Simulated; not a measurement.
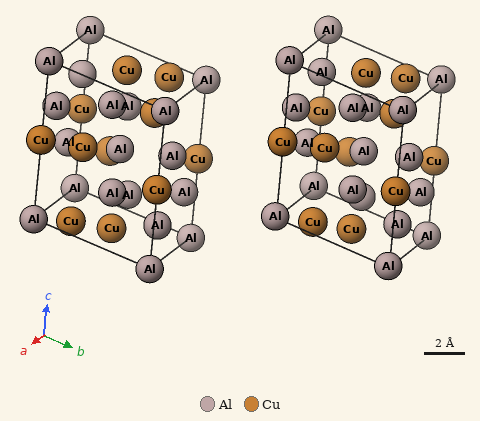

Two geometries of crystalline Al$_{10}$Cu$_{7}$ (a generated structure, set up in P1) (coarse preliminary run), drawn at one scale. One is the start of a relaxation, the other its converged end. A spheres-only model of the cell of the calculation (origin shifted), seen slightly off an axis.

Method: DFT r2SCAN, scalar-relativistic, plane waves, PAW. Set-up: plane-wave cutoff 500 eV; k-point mesh 2 × 2 × 2; occupations gaussian; smearing width 0.1 eV; mesh shifted by (0.5, 0.5, 0.5); no spin polarisation; cell and atoms relaxed; force threshold 0.04 eV/Å; at most 50 steps.

Question: Which of the two is the end point?

Answer: The right one is the relaxed one. Case: 3 of 10 Cu atoms taken out at random. An Al atom moves most relative to the cell: 0.29 Å along [−3 3 −1]. Largest moves by element: Al 0.29 Å, Cu 0.12 Å. The volume changes by −4.9 %, with a 6.321 → 6.191 Å (−2.1 %), b 6.331 → 6.193 Å (−2.2 %), c 7.965 → 7.862 Å (−1.3 %), α 107.6° → 108.4°, β 107.4° → 107.1°, γ 102.0° → 100.6°. Some distances before and after: Al–Al 3.071 → 2.848 Å, Al–Cu 2.746 → 2.551 Å, Al–Al 2.892 → 2.706 Å, Al–Al 2.882 → 3.050 Å. The space group stays P1 (No. 1). Over 5 accepted moves (6 points after the start) the energy falls by 40.3 meV per atom. The largest force component goes from 0.76 to 0.0062 eV/Å. Pressure: −4.34 GPa at the start and −0.01 GPa at the end. At 1 point the geometry stayed and the basis and grid were re-selected for the new cell (energy shift of 0.1 meV per atom at most each time).

Limits of the set-up: the k-point mesh may be coarse for a cell with partly filled bands.

A run of the r2SCAN cell relaxation behind this (17 atoms in its input) took 2 min (wall time) on 4 threads of Intel Xeon Platinum 8488C (Sapphire Rapids), with a peak memory of 1.3 GiB. Launch command: `dft run input.yaml --threads 4 --pin off --max-ram 9216MiB --backend cpu --events-out ev --progress --plain --runs-dir out`. The host was shared with other jobs. The program was a development build.
